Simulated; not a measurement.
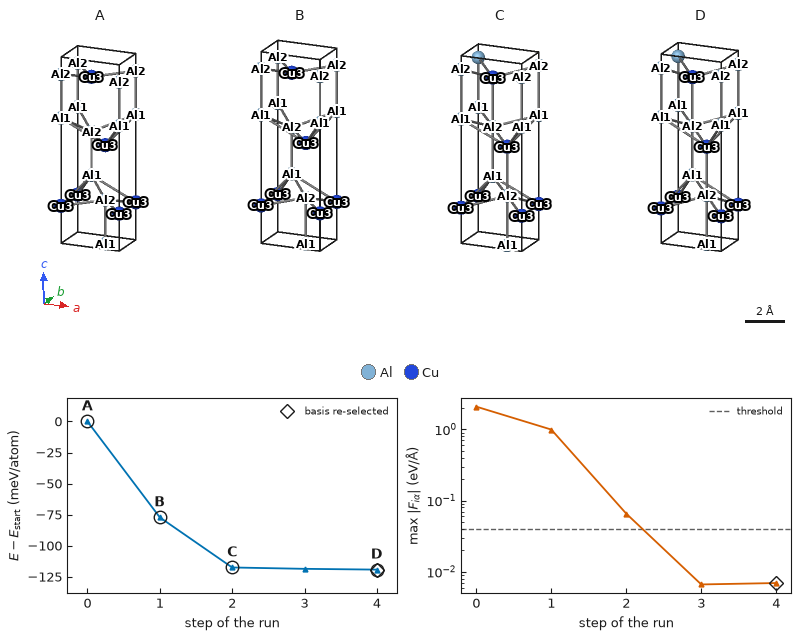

Frames of a relaxation of a crystal of Al$_{2}$Cu (a generated structure, set up in R3m) (coarse preliminary run), marked on the history of the run. Style: ball-and-stick. Shown: the conventional cell (3 times the calculation's cell), slightly off an axis. Lengths and directions refer to the drawn axes.

Method: DFT PBE, scalar-relativistic, plane waves, PAW.

The input:
```yaml
crystal:
  lattice:
    - [2.06330953, 1.19125231, 3.29746905]
    - [-2.06330953, 1.19125231, 3.29746905]
    - [0.0, -2.38250462, 3.29746905]
  atoms:
    - { symbol: Al, position: [0.67257529, 0.67257529, 0.67257529] }
    - { symbol: Al, position: [0.90699501, 0.90699501, 0.90699501] }
    - { symbol: Cu, position: [0.20092381, 0.20092381, 0.20092381] }
basis:
  ecutwfc: 420
kpoints:
  mp_grid: { grid: [6, 6, 6] }
hamiltonian:
  xc: pbe
scf:
  occupations: { method: gaussian, width: 0.1 }
  lower_state_search: "off"
output:
  forces: true
  stress: true
  eigenvalues: true
relax:
  adjacent_minimum: "off"
  f_tol: 0.04
  max_steps: 70
  cell: { stress_tol: 0.4 }
```

Launched with:
```bash
dft run input.yaml --threads 1 --pin off --max-ram 2560MiB --backend cpu --events-out ev --progress --plain --runs-dir out
```

Describe the path.

Over 3 accepted moves (4 points after the start) the energy falls by 119 meV per atom. Largest force component: 2.1 eV/Å at the start, 0.0069 eV/Å at the end. The pressure goes from 9.53 to −0.11 GPa. The SCF was repeated once at an unchanged geometry on a basis and grid sized afresh for the cell, which shifted the energy by 0.6 meV per atom at most. The atom that moves furthest relative to the cell is Al2 (0.20 Å along +c). Largest moves by element: Al 0.20 Å, Cu 0.16 Å. Cell: a = b 4.127 → 4.259 Å (+3.2 %), c 9.892 → 10.045 Å (+1.5 %). Volume +8.2 %. Some distances before and after: Al2–Cu3 2.908 → 2.589 Å, Al1–Al2 2.319 → 2.601 Å, Al2–Cu3 (another image) 2.414 → 2.573 Å, Al1–Cu3 2.747 → 2.883 Å. Bond angles that change, for instance: Al1–Cu3–Al2 140.8° → 131.4°, Al2–Cu3–Al2 117.4° → 111.7°, Al1–Cu3–Al2 59.4° → 55.8°. The space group stays R3m (No. 160). The run took 10 s on 1 thread of Intel(R) Xeon(R) Platinum 8488C (Sapphire Rapids), with other jobs on the host, peak memory 0.39 GiB. Energy changes below include the shifts from bases selected anew. From step 0 to 1: Al2 moves most (0.05 Å), volume +5.5 %, energy −77.2 meV per atom. From step 1 to 2: Al2 moves most (0.16 Å), volume +3.6 %, energy −40.3 meV per atom. From step 2 to 4: Al1 moves most (0.06 Å), volume −1.0 %, energy −1.7 meV per atom.
